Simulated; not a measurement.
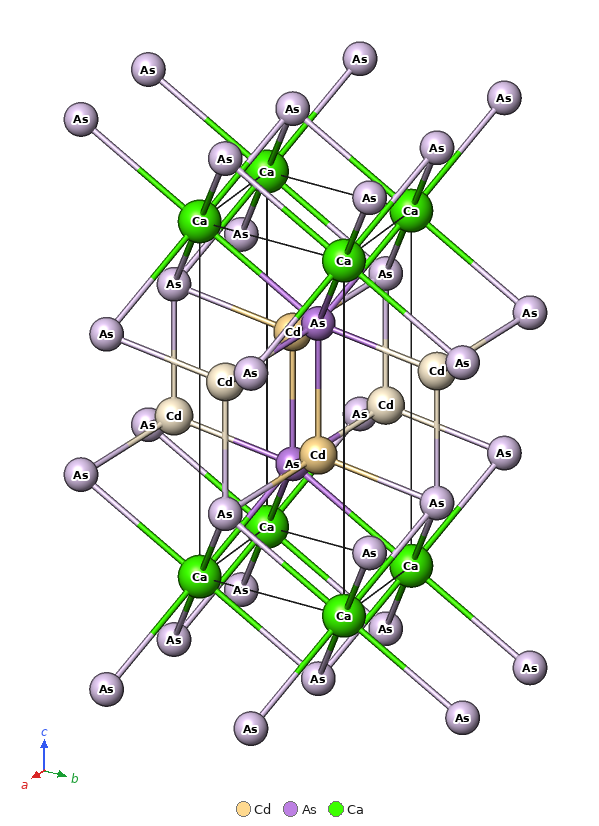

This ball-and-stick model is shown slightly off an axis. Thin lines show the simulation cell, with boundary atoms drawn in all their periodic places. The first bonded neighbours in the surrounding cells are also shown, in fainter colours.

```
CELL_PARAMETERS angstrom
2.17528 3.76770 0.00000
-2.17528 3.76770 0.00000
0.00000 0.00000 7.36514
ATOMIC_POSITIONS crystal
Cd 0.33330 0.33340 0.63180
Cd 0.66670 0.66660 0.36820
As 0.33330 0.33340 0.26060
As 0.66670 0.66660 0.73940
Ca 0.00000 0.00000 0.00000
```

The numbers come from an electronic-structure code, DFT, PAW plane waves, PBE, using a basis cut at 420 eV, k-point mesh 7×7×4, tetrahedron occupations, no spin polarisation.

> How are the electrons shared out in a Bader analysis?

Ca +1.42 e; Cd +0.41 e; As -1.12 e.

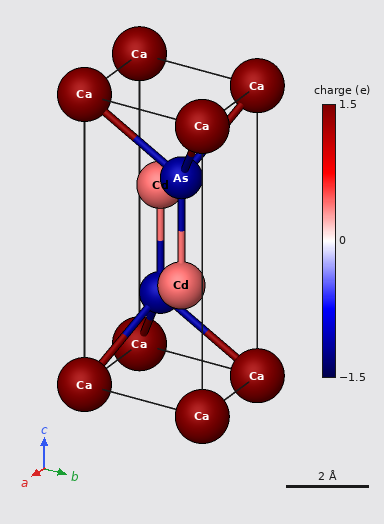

The atoms coloured by those charges.

Shown is a generated cell, made by putting these elements into a known structure type (the compound may or may not exist in this form), as it stood before any relaxation. A calculation with the program used it as input.

Time and hardware: the run behind this (5 atoms in its input) took 63 s on one thread (processor not recorded). The program was a development build.
